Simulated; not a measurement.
# Thickness series of a CoSi2/ZnS/NiSi2 junction, part 3 of 5

Wanted: T(E), the conductance and its decay constant for CoSi2/ZnS/NiSi2. The lower electrode is CoSi2 fluorite(111), the upper one NiSi2 fluorite(111); the barrier is ZnS wurtzite(0001) (whole bilayers). In the first transport cell, after relaxation, the nearest pair of electrode and barrier is Si–S at 2.31 Å, along the normal, at the lower face and Si–Zn at 2.47 Å, along the normal, at the upper one. All share a net of side 3.82 Å, which strains the lower electrode by +0.8 %, the upper one by -0.5 % and the barrier by -0.8 %, against typed lattice constants near PBE's. The first steps treat the bulk electrodes alone.

PBE DFT, plane waves, PAW files (the session's first sound run).

So far: Starting point; The strained electrode, electrode CoSi2 fluorite(111); The strained electrode, electrode NiSi2 fluorite(111).

## Step 4: Relaxing the interfaces

System of this step: CoSi2/ZnS/NiSi2. The cell holds 12 atoms: 6 Si, 1 Co, 2 S, 2 Zn and 1 Ni. Its edges and angles: a = 3.820 Å, b = 3.820 Å, c = 30.766 Å, α = 90.0°, β = 90.0°, γ = 120.0°. Vacuum lies along c.

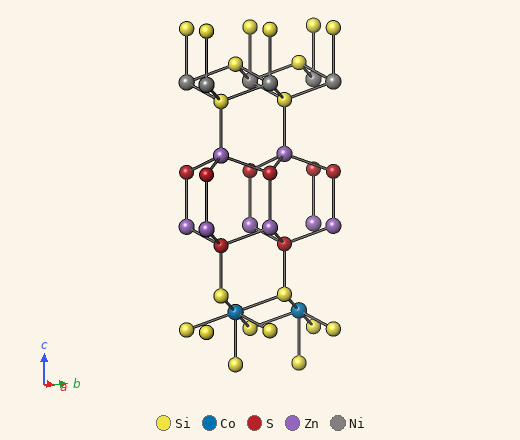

The cell of this step (silicon yellow, cobalt blue, sulfur red, zinc purple, nickel grey). Bonds to atoms that aren't drawn are left out. 1×2×1 cells are drawn. Some periodic images of atoms are drawn too.

Tunnelling depends exponentially on distance, so the interfaces are relaxed first. A short slab in vacuum serves: only the barrier and the layers next to it are taken over, and later cells can add or drop layers in the barrier's middle. The dipole correction removes the field that unlike faces would set up across the vacuum.

Contents of input.yaml:

```yaml
crystal:
  lattice:
    - [3.82, 0.0, 0.0]
    - [-1.91, 3.3082170425, 0.0]
    - [0.0, 0.0, 30.7662848002]
  atoms:
    - { symbol: Si, position: [0.33333333, 0.66666667, 0.2600248958] }
    - { symbol: Si, position: [0.0, 0.0, 0.3100391211] }
    - { symbol: Co, position: [0.33333333, 0.66666667, 0.3350462337] }
    - { symbol: Si, position: [0.66666667, 0.33333333, 0.3600533463] }
    - { symbol: S, position: [0.66666667, 0.33333333, 0.4318852238] }
    - { symbol: Zn, position: [0.0, 0.0, 0.4572494639] }
    - { symbol: S, position: [0.0, 0.0, 0.5349918911] }
    - { symbol: Zn, position: [0.66666667, 0.33333333, 0.5603561312] }
    - { symbol: Si, position: [0.66666667, 0.33333333, 0.6377135377] }
    - { symbol: Ni, position: [0.0, 0.0, 0.6632789293] }
    - { symbol: Si, position: [0.33333333, 0.66666667, 0.688844321] }
    - { symbol: Si, position: [0.0, 0.0, 0.7399751042] }
kpoints:
  mp_grid: { grid: [8, 8, 1] }
scf:
  occupations: { method: fermi_dirac, width: 0.1 }
  max_iter: 150
hamiltonian:
  xc: pbe
efield:
  axis: 3
  dipole_correction: true
relax:
  f_tol: 0.04
  max_steps: 60
output:
  forces: true
```

On the command line:

```console
dft run input.yaml --threads 8 --pin off --max-ram 24576MiB --backend cpu --events-out ev --progress --plain --runs-dir out
```

Numbers of over 12 decimals in the logs are rounded to 6 here.

What it wrote:

```text
[...]
Crystal: 12 atoms, lattice volume = 388.806 Å³
Basis set: ecut = 420 eV, 7567 PW (Γ), exchange–correlation on 54×54×432 points (8 copies of the dense FFT grid, shifted against one another)
Bands: 60, of which v1, the nominal top of the filled ones, is band 48 counted from 1 (47 counted from 0)
Symmetry: 6 space group operations
[...]
k-points: 10 of 64 (time reversal used)
[...]
SCF iter   1: F=—  HF=-23224.009864 eV  |F-HF|=—  |Δ(HF+E_count)|=         —  Δρ=6.33e-3  dr2=6.78e0  ethr=1.77e-3  p=0.058 e·Å  D=2.68e-2 V/Å  ΔV_dip=-0.83 eV  dr2_dipole=5.52e0  V_vac-E_F(+/−)=4.51/5.33 eV  ⟨swp⟩=9.9  Hψ=3141  notcnv=0  defer=5
efield: sawtooth ramp at fractional position 0.9500 (placed from the atoms, in the widest stretch of the axis that holds none; the zero of the levels goes with the place), width 0.1000; the density the first Hamiltonian is built on has a dipole p = 0.058 e·Å; the dipole correction subtracts the counter field D = 2.68e-2 V/Å, which shifts the + side's vacuum level by -0.83 eV against the − side's; the planar-averaged density in the ramp window peaks in size at 4.1e-5 e/Å³
[...]
SCF iter   2: F=—  HF=-23223.947054 eV  |F-HF|=—  |Δ(HF+E_count)|=   6.28e-2  Δρ=7.34e-3  dr2=1.83e-1  ethr=1.77e-3  p=0.031 e·Å  D=1.45e-2 V/Å  ΔV_dip=-0.45 eV  dr2_dipole=3.70e-3  V_vac-E_F(+/−)=4.90/5.35 eV  ⟨swp⟩=2.1  Hψ=788  notcnv=0  defer=13
[...]
SCF iter   8: F=-23223.933167 eV  HF=-23223.933171 eV  |F-HF|=4.56e-6  |Δ(HF+E_count)|=   1.26e-5  Δρ=4.09e-5  dr2=9.08e-6  ethr=4.21e-8  p=0.025 e·Å  D=1.18e-2 V/Å  ΔV_dip=-0.36 eV  dr2_dipole=9.63e-7  V_vac-E_F(+/−)=4.97/5.33 eV  ⟨swp⟩=5.0  Hψ=2241  notcnv=0
SCF 1 converged in 8 iterations: F = -23223.933167 eV  dr2 = 9.08e-6
[...]
relax step   1: F+E_penalty+E_count = -23223.93316672 eV  Δ(F+E_penalty+E_count) = +0.000e0 eV  max|allowed force component| = 9.938e-1 eV/Å  Δτ_max = 0.0000 Å  (8 SCF iters, dr2 threshold 4.00e-5 eV, accepted)
[...]
SCF iter   1: F=—  HF=-23224.129180 eV  |F-HF|=—  |Δ(HF+E_count)|=         —  Δρ=9.62e-3  dr2=6.73e-1  ethr=7.06e-4  p=0.025 e·Å  D=1.18e-2 V/Å  ΔV_dip=-0.36 eV  dr2_dipole=2.67e-2  V_vac-E_F(+/−)=4.94/5.31 eV  ⟨swp⟩=1.2  Hψ=2404  notcnv=0  defer=17
efield: sawtooth ramp at fractional position 0.9500 (handed on by an earlier solve), width 0.1000; the density the first Hamiltonian is built on has a dipole p = 0.025 e·Å; the dipole correction subtracts the counter field D = 1.18e-2 V/Å, which shifts the + side's vacuum level by -0.36 eV against the − side's; the planar-averaged density in the ramp window peaks in size at 1.7e-6 e/Å³
[...]
SCF iter   2: F=—  HF=-23224.095311 eV  |F-HF|=—  |Δ(HF+E_count)|=   3.39e-2  Δρ=6.46e-3  dr2=1.52e-1  ethr=7.06e-4  p=0.025 e·Å  D=1.18e-2 V/Å  ΔV_dip=-0.36 eV  dr2_dipole=6.98e-3  V_vac-E_F(+/−)=4.90/5.26 eV  ⟨swp⟩=2.8  Hψ=995  notcnv=0  defer=17
[...]
SCF iter   8: F=-23224.066696 eV  HF=-23224.066736 eV  |F-HF|=4.04e-5  |Δ(HF+E_count)|=   1.65e-5  Δρ=4.80e-5  dr2=3.81e-5  ethr=6.50e-8  p=0.026 e·Å  D=1.21e-2 V/Å  ΔV_dip=-0.37 eV  dr2_dipole=2.22e-5  V_vac-E_F(+/−)=4.99/5.37 eV  ⟨swp⟩=3.5  Hψ=2430  notcnv=0
SCF 2 converged in 8 iterations: F = -23224.066696 eV  dr2 = 3.81e-5
relax step   2: F+E_penalty+E_count = -23224.06669593 eV  Δ(F+E_penalty+E_count) = -1.335e-1 eV  max|allowed force component| = 5.960e-1 eV/Å  Δτ_max = 0.1182 Å  (8 SCF iters, dr2 threshold 6.17e-5 eV, accepted)
SCF iter   1: F=—  HF=-23224.145536 eV  |F-HF|=—  |Δ(HF+E_count)|=         —  Δρ=6.06e-3  dr2=3.22e-1  ethr=2.14e-3  p=0.026 e·Å  D=1.21e-2 V/Å  ΔV_dip=-0.37 eV  dr2_dipole=8.44e-3  V_vac-E_F(+/−)=4.98/5.35 eV  ⟨swp⟩=4.0  Hψ=1482  notcnv=0  defer=13
[...]
SCF iter  10: F=-23224.112022 eV  HF=-23224.112024 eV  |F-HF|=2.11e-6  |Δ(HF+E_count)|=   1.92e-6  Δρ=2.09e-5  dr2=1.92e-6  ethr=2.34e-8  p=0.028 e·Å  D=1.30e-2 V/Å  ΔV_dip=-0.40 eV  dr2_dipole=4.52e-7  V_vac-E_F(+/−)=5.01/5.41 eV  ⟨swp⟩=4.0  Hψ=1756  notcnv=0
SCF 3 converged in 10 iterations: F = -23224.112022 eV  dr2 = 1.92e-6
relax step   3: F+E_penalty+E_count = -23224.11202203 eV  Δ(F+E_penalty+E_count) = -4.533e-2 eV  max|allowed force component| = 1.247e-1 eV/Å  Δτ_max = 0.0885 Å  (10 SCF iters, dr2 threshold 2.22e-5 eV, accepted)
[...]
relax step   4: F+E_penalty+E_count = -23224.11659145 eV  Δ(F+E_penalty+E_count) = -4.569e-3 eV  max|allowed force component| = 5.869e-2 eV/Å  Δτ_max = 0.0636 Å  (10 SCF iters, accepted)
SCF iter   1: F=—  HF=-23224.118008 eV  |F-HF|=—  |Δ(HF+E_count)|=         —  Δρ=8.52e-4  dr2=2.83e-3  ethr=3.72e-5  p=0.031 e·Å  D=1.43e-2 V/Å  ΔV_dip=-0.44 eV  dr2_dipole=2.01e-5  V_vac-E_F(+/−)=4.97/5.41 eV  ⟨swp⟩=2.2  Hψ=1248  notcnv=0  defer=18
[...]
SCF iter   9: F=-23224.117685 eV  HF=-23224.117685 eV  |F-HF|=4.71e-8  |Δ(HF+E_count)|=   1.27e-7  Δρ=2.02e-6  dr2=4.27e-8  ethr=1.05e-10  p=0.029 e·Å  D=1.36e-2 V/Å  ΔV_dip=-0.42 eV  dr2_dipole=3.99e-9  V_vac-E_F(+/−)=4.97/5.39 eV  ⟨swp⟩=5.0  Hψ=2076  notcnv=0
SCF 5 converged in 9 iterations: F = -23224.117685 eV  dr2 = 4.27e-8
relax step   5: F+E_penalty+E_count = -23224.11768482 eV  Δ(F+E_penalty+E_count) = -1.093e-3 eV  max|allowed force component| = 2.605e-2 eV/Å  Δτ_max = 0.0150 Å  (9 SCF iters, accepted)
SCF converged after 9 iterations
Free energy (F): -23224.117685 eV
[...]
Internal energy: -23223.913887 eV  (E = F + TS)
E sigma→0 (E₀):  -23224.015786 eV
Entropy (-TS):   -0.203798 eV (-16.983 meV/atom)
Fermi energy:    2.137505 eV
Dipole field:    D = 0.013660 V/Å  (p = 0.029352 e·Å, saw-weighted, corrected)
Work function:   Φ+ = 4.9736 eV   Φ− = 5.3938 eV
Levels:          The Fermi level and band energies are counted from a zero that moves with the ramp; work functions are not
[...]
--- Forces (eV/Å), atoms counted from 1 ---
  atom   1  Si     0.00000000     0.00000000    -0.00629405
  atom   2  Si    -0.00000000     0.00000000    -0.00124415
  atom   3  Co     0.00000000     0.00000000    -0.02144860
  atom   4  Si     0.00000000    -0.00000000     0.02605202
  atom   5  S      0.00000000    -0.00000000     0.00886216
  atom   6  Zn     0.00000000     0.00000000    -0.01238220
  atom   7  S      0.00000000     0.00000000     0.01386355
  atom   8  Zn     0.00000000    -0.00000000    -0.01189435
  atom   9  Si     0.00000000     0.00000000     0.02373336
  atom  10  Ni     0.00000000     0.00000000     0.00648203
  atom  11  Si    -0.00000000     0.00000000    -0.00837302
  atom  12  Si    -0.00000000    -0.00000000    -0.01732818
  max |Σ_I F_I| component: 2.86e-5 eV/Å
--- Relaxed structure (5 steps of the walk, 5 accepted, 0 SCFs on fresh bases) ---
  F+E_penalty+E_count = -23224.11768482 eV   max|allowed force component| = 2.605e-2 eV/Å
  atoms:
    - { symbol: Si, position: [0.333333, 0.666667, 0.256536] }
    - { symbol: Si, position: [-2.4157630756707325e-17, 9.251858555775936e-18, 0.307879] }
    - { symbol: Co, position: [0.333333, 0.666667, 0.328457] }
    - { symbol: Si, position: [0.666667, 0.333333, 0.355515] }
    - { symbol: S, position: [0.666667, 0.333333, 0.430724] }
    - { symbol: Zn, position: [-2.415763075670733e-17, 9.251858555775925e-18, 0.458090] }
    - { symbol: S, position: [-2.4157630756707338e-17, 9.25185855577591e-18, 0.533805] }
    - { symbol: Zn, position: [0.666667, 0.333333, 0.561837] }
    - { symbol: Si, position: [0.666667, 0.333333, 0.642255] }
    - { symbol: Ni, position: [-2.4157630756707387e-17, 9.251858555775813e-18, 0.667058] }
    - { symbol: Si, position: [0.333333, 0.666667, 0.695673] }
    - { symbol: Si, position: [-2.4157630756707375e-17, 9.251858555775842e-18, 0.741628] }
```

Run time: 17 s. Hardware: 8 threads of Arm Neoverse V1, shared host; peak memory 1.3 GiB.

This run has no spin polarisation although its electron count is odd.

Relaxation path:

```
step  energy less that of the first step (eV)  largest force component (eV/Å)
   1                                   0.0000                          0.9938
   2                                  -0.1335                          0.5960
   3                                  -0.1789                          0.1247
   4                                  -0.1834                          0.0587
   5                                  -0.1845                          0.0261
```

The run keeps the 6 symmetry operations that it works with, so distortions that break them were not tested.

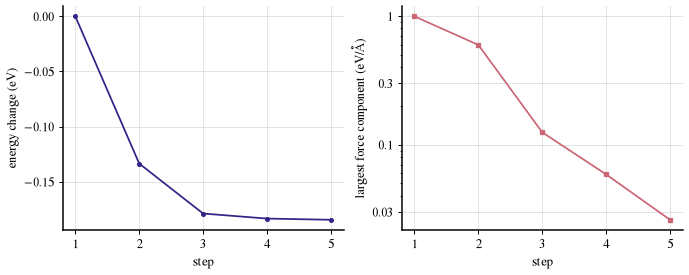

Energy and largest force along the relaxation.

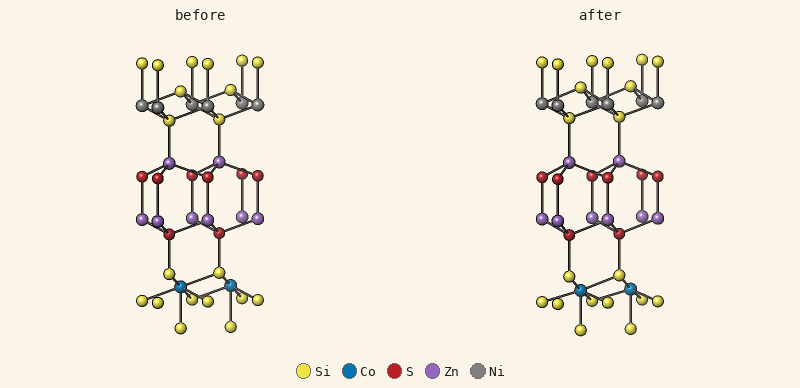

Before and after, at one scale. Bonds to atoms that aren't drawn are left out.

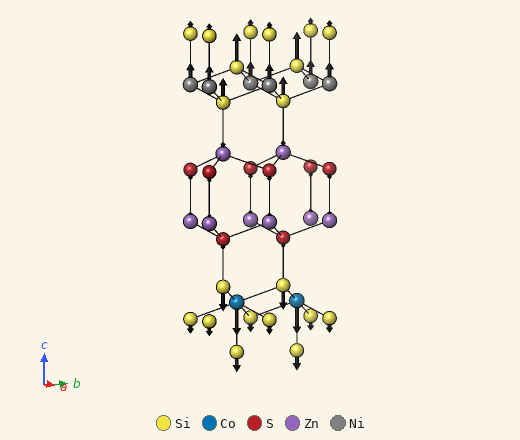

Displacements in the relaxation, exaggerated; the longest in the cell stands for 0.21 Å. Bonds to atoms that aren't drawn are left out. 1×2×1 cells are drawn. Some periodic images of atoms are drawn too.

The atoms that moved most (Å):

```
atom     dx     dy      dz  length
Si11  0.000  0.000   0.210   0.210
 Co3  0.000  0.000  -0.203   0.203
 Si9  0.000  0.000   0.140   0.140
 Si4  0.000  0.000  -0.140   0.140
Ni10  0.000  0.000   0.116   0.116
 Si1  0.000  0.000  -0.107   0.107
 Si2  0.000  0.000  -0.066   0.066
Si12  0.000  0.000   0.051   0.051
```

The relaxed structure:

```cif
data_structure
_symmetry_space_group_name_H-M 'P 1'
_symmetry_Int_Tables_number 1
_cell_length_a 3.8200
_cell_length_b 3.8200
_cell_length_c 30.7663
_cell_angle_alpha 90.000
_cell_angle_beta 90.000
_cell_angle_gamma 120.000
_cell_volume 388.81
loop_
_atom_site_label
_atom_site_type_symbol
_atom_site_fract_x
_atom_site_fract_y
_atom_site_fract_z
_atom_site_occupancy
Si1 Si 0.33333 0.66667 0.25654 1
Si2 Si 0.00000 0.00000 0.30788 1
Co3 Co 0.33333 0.66667 0.32846 1
Si4 Si 0.66667 0.33333 0.35552 1
S5 S 0.66667 0.33333 0.43072 1
Zn6 Zn 0.00000 0.00000 0.45809 1
S7 S 0.00000 0.00000 0.53380 1
Zn8 Zn 0.66667 0.33333 0.56184 1
Si9 Si 0.66667 0.33333 0.64226 1
Ni10 Ni 0.00000 0.00000 0.66706 1
Si11 Si 0.33333 0.66667 0.69567 1
Si12 Si 0.00000 0.00000 0.74163 1
```

Numbers from this step:

```
free energy               : -23224.1177 eV
Fermi energy              : 2.138 eV
work function, upper face : 4.974 eV
work function, lower face : 5.394 eV
dipole moment             : 0.02935 e·Å
dipole field              : 0.01366 V/Å
```

The largest force component on a free atom ends at 0.026 eV/Å. The work functions of the outer faces are 5.39 and 4.97 eV.

(Continued in part 4 of 5.)

[Logs are printed without paths, hosts, clocks, repeated set-up lines and the standing remarks that a program may print on its own settings, such as how far it seeks lower states.]

[Hosts, paths, dates, database ids (printed as entryN), source tags and the programs' standing remarks are cut or masked in the printed files.]
